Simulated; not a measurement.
System: rocksalt MgSe, space group Fm-3m (No. 225), 2 atoms in the primitive cell, relaxed with r2SCAN; unstrained, cubic a = 5.473 Å. All lengths are scaled by the strain listed; symmetry fixes the atoms. Points keep the names and reduced coordinates of the unstrained primitive cell. Method: PBE, built-in PAW set, no spin polarisation, no spin-orbit coupling, 8×8×8 k mesh, 420 eV cutoff, Fermi-Dirac smearing of 0.02 eV.

At 0 % the lowest conduction levels at the points plotted lie 1.80 eV (X), 2.53 eV (Γ), 3.04 eV (U) and 3.82 eV (L) above the valence top at Γ.

Q: How does each level move from −2 % to +5 %?

A: X falls by 0.36 eV, Γ falls by 1.29 eV, U falls by 0.31 eV and L falls by 0.27 eV. Straight lines through the points have slopes of −50 at X, −183 at Γ, −43 at U and −37 at L (meV for each 1 % of strain). The points bend away from straight lines by up to 0.03 eV, so these are means over the range.

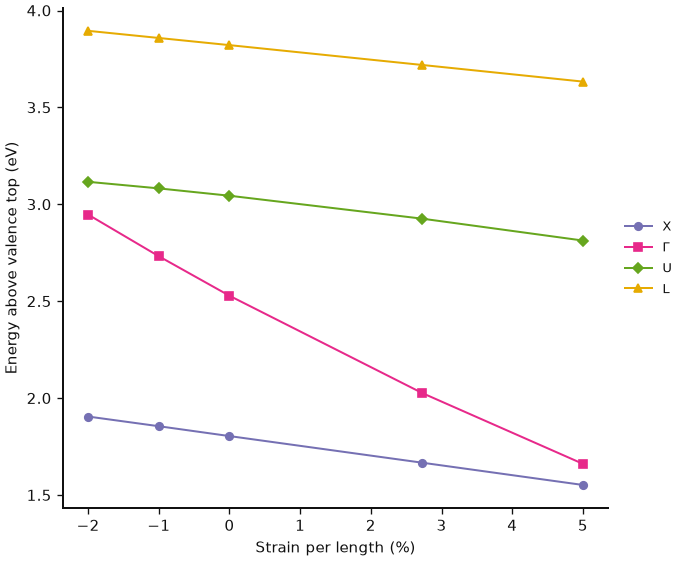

Lowest conduction level at each named k point, counted from the valence-band top at Γ. The names follow the standardised cell of this lattice; in reduced coordinates of the cell that was run, X is (0.5, 0, 0.5), U is (0.625, 0.25, 0.625) and L is (0.5, 0.5, 0.5).

```
 strain  X (eV)  Γ (eV)  U (eV)  L (eV)
   −2 %    1.91    2.95    3.12    3.90
   −1 %    1.86    2.73    3.08    3.86
    0 %    1.80    2.53    3.04    3.82
+2.73 %    1.67    2.03    2.93    3.72
   +5 %    1.55    1.66    2.81    3.63
```

Spin-orbit coupling is left out, which matters for Se. LDA, GGA and most meta-GGA functionals understate gaps.

Time and hardware: 5 timed runs behind this (PBE single point; inputs of 2 atoms) needed 0.67 to 2 s of wall time each (median 0.98 s), on 2 to 4 threads of Arm Neoverse N1 or Arm Neoverse V1 (where recorded). Launch command of the longest: `dft run input.yaml --threads 2 --pin off --max-ram 2211MiB --backend cpu --events-out ev --progress --plain --runs-dir out`. Some hosts were shared, and the program was a development build.
